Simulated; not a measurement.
**CaTlI$_{3}$: density, localisation and related maps**

Input

```
crystal:
  lattice:
    - [6.22864548, 0.0, 0.0]
    - [0.0, 6.22864548, 0.0]
    - [0.0, 0.0, 6.22864548]
  atoms:
    - { symbol: Tl, position: [0.0, 0.0, 0.0] }
    - { symbol: Ca, position: [0.5, 0.5, 0.5] }
    - { symbol: I, position: [0.5, 0.5, 0.0] }
    - { symbol: I, position: [0.5, 0.0, 0.5] }
    - { symbol: I, position: [0.0, 0.5, 0.5] }
kpoints:
  mp_grid: { grid: [4, 4, 4] }
hamiltonian:
  xc: pbesol
scf:
  occupations: { method: fermi_dirac, width: 0.03 }
relax:
  f_tol: 0.01
  cell: {}
  max_steps: 120
output:
  write_density: true
  write_potential: true
  elf: true
  volumetric_format: npy
```

Run with:

```sh
dft run input.yaml --threads 2 --pin off --max-ram 29491MiB --backend cpu --events-out ev --progress --plain --runs-dir out
```

Below, planes, directions and counts refer to the conventional cell (a = 5.99 Å, b = 5.99 Å, c = 5.99 Å, α = 90.00°, β = 90.00°, γ = 90.00°).

The fields are those of the relaxed geometry.

Space group Pm-3m; started from the cubic perovskite prototype, which need not be the ambient phase.

Method: DFT, PBEsol, plane waves, PAW.

In a PAW calculation such maps are meaningful between the atoms, not at the nuclei.

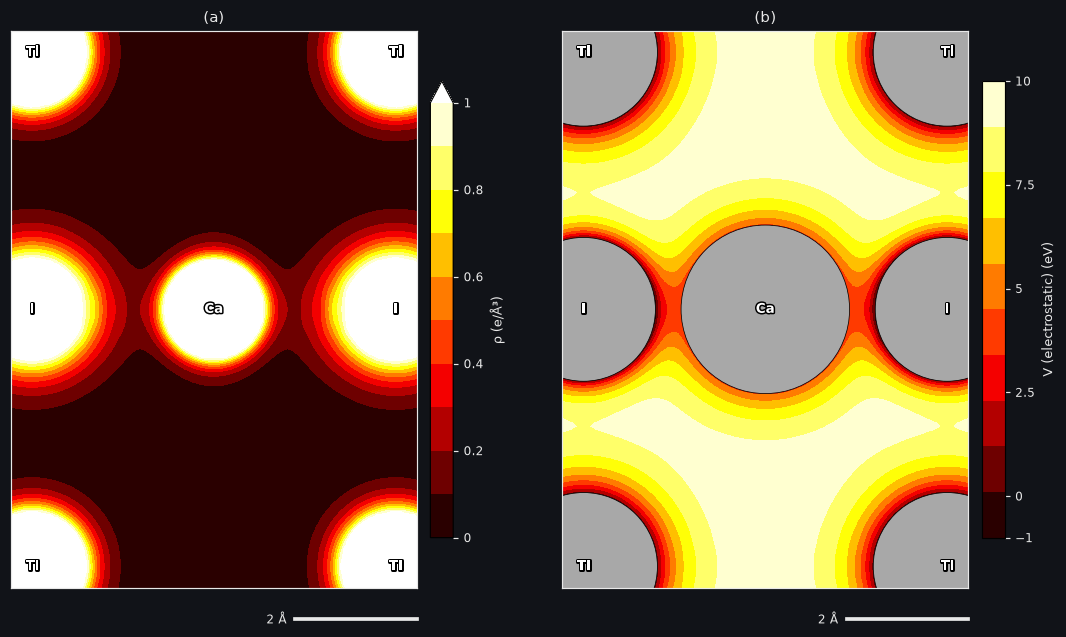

Figure 1. (a) valence electron density; (b) electrostatic potential energy of an electron on the (11̄0) plane of the conventional cell. Grey discs cover the atomic cores in the potential map.

**What does the map show?**

Atoms in the plane: Tl, Ca and I.
Ca–I (3.00 Å): the density is about 0.23 e/Å³ at the midpoint, with its minimum of 0.18 e/Å³ about 1.3 Å from Ca.
Tl–I (4.24 Å): ρ is about 0.03 e/Å³ halfway.
Between the atoms the lowest density in this plane is 0.002 e/Å³.
Outside the cores the potential energy rises away from the atoms and is highest about 2.4 Å from the nearest atoms; its zero is arbitrary.

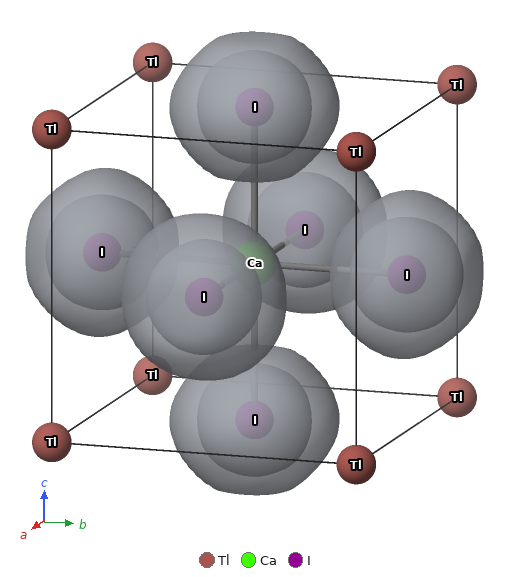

Figure 2. Isosurface of the electron localisation function at 0.7 (grey), seen slightly off an axis. Only the valence region is drawn (cores and ρ < 0.01 e/Å³ removed). Sticks mark near contacts.

**Describe the localisation domains.**

The ELF exceeds this value in three regions wrapped around I (the valence shell of each), counted in one cell of 5 atoms. Any copies at cell faces, edges or corners count once.


Ca–I (3.00 Å): the ELF peaks at about 0.75 in the valence shell of I, 1.3 Å from its nucleus, and falls to about 0.10 next to Ca: a closed-shell, largely ionic contact. Tl–I (4.24 Å): the ELF peaks at about 0.80 in the valence shell of I, 1.4 Å from its nucleus, and drops to about 0.05 between the two atoms.

**Metal or insulator at this level of theory?**

It is gapped, with a Kohn–Sham gap of 2.4 eV on the k-point mesh, an upper bound to the gap of this method.

The PBEsol relaxation behind this (5 atoms in its input) took 11 s of wall time on 2 threads of AMD EPYC 7R13 (Zen 3), with a peak memory of 0.72 GiB. The host was shared, so the time is rough. The program was a development build.
